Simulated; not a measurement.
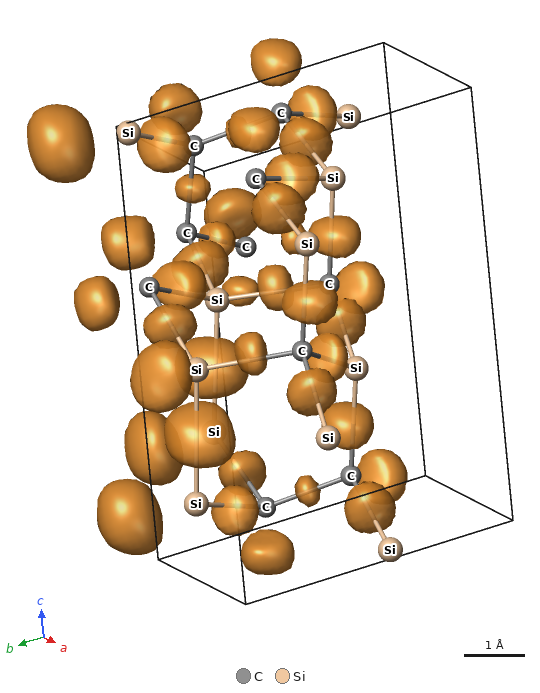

SiC. Isosurface of the ELF at 0.85 (orange), seen at an oblique angle. Only the valence region is drawn (cores and ρ < 0.01 e/Å³ removed). Sticks mark near contacts.

Space group P1; a generated structure, not necessarily the stable one.

Level of theory: DFT PBE, scalar-relativistic, plane waves, PAW.

Describe the localisation domains.

At this value the surface marks out six regions between bonded C–C atoms (shared pairs), 28 regions between bonded C–Si atoms (shared pairs) and six regions between bonded Si–Si atoms (shared pairs), counted in one cell of 20 atoms. Any copies at cell faces, edges or corners count once.

Values along some short contacts:
C–C (1.56 Å): the ELF peaks at about 0.90 between the atoms, as expected for localised, covalent bonding. Si–C (1.87 Å): the ELF peaks at about 0.95 between the atoms, as expected for localised, covalent bonding.

Does the calculation make it a metal, or give it a gap?

It is gapped, with a Kohn–Sham gap of 0.34 eV at the computed k-points (the band edges may lie off the mesh, which would make the gap smaller).

Timing: a run of the PBE single point behind this (20 atoms in its input) took 81 s of wall time on 4 threads of Arm Neoverse N1, with a peak memory of 1.1 GiB. Command: `dft run input.yaml --threads 4 --pin off --max-ram 9216MiB --backend cpu --events-out ev --progress --plain --runs-dir out`. The host was shared with other jobs. The program was a development build.
